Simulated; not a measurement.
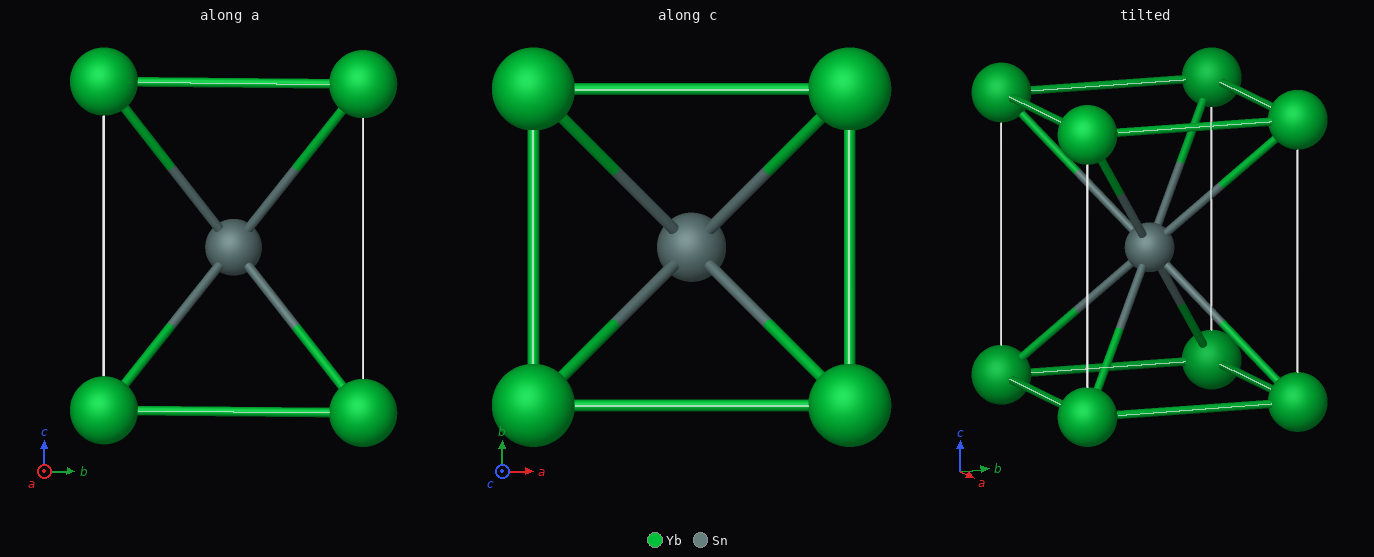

The crystal in a ball-and-stick representation, seen along the a axis, along the c axis and slightly off an axis. The parallelepiped is the unit cell.

Bonds shown: Sn–Sn up to 3.80 Å, Sn–Yb up to 3.70 Å, Yb–Yb up to 3.78 Å (cut-off distances).

> Find the formula by counting the atoms in the cell.

YbSn. The cell holds 1 Yb, 1 Sn, counting shared atoms by their share.

> Is the bonded network molecular, chain-like, layered or three-dimensional?

The bonds build a three-dimensional framework.

> Name the symmetric structure of which this is a distorted version.

Strictly the space group is P2/m (No. 10, within 0.01 Å). It is a distorted form of a primitive tetragonal structure, space group P4/mmm (No. 123) within 0.25 Å: CuAu (L1₀) type.

The cell started as a structure type known for this compound. The cell was then strained or its atoms displaced on purpose. An electronic-structure calculation with the program was run on it.

Cost: the PBE single point behind this (2 atoms in its input) took 2.7 s (wall time) on 2 threads of AMD EPYC 9R45 (Zen 5), with a peak memory of 0.6 GiB. The host was shared, and the program was a development build.
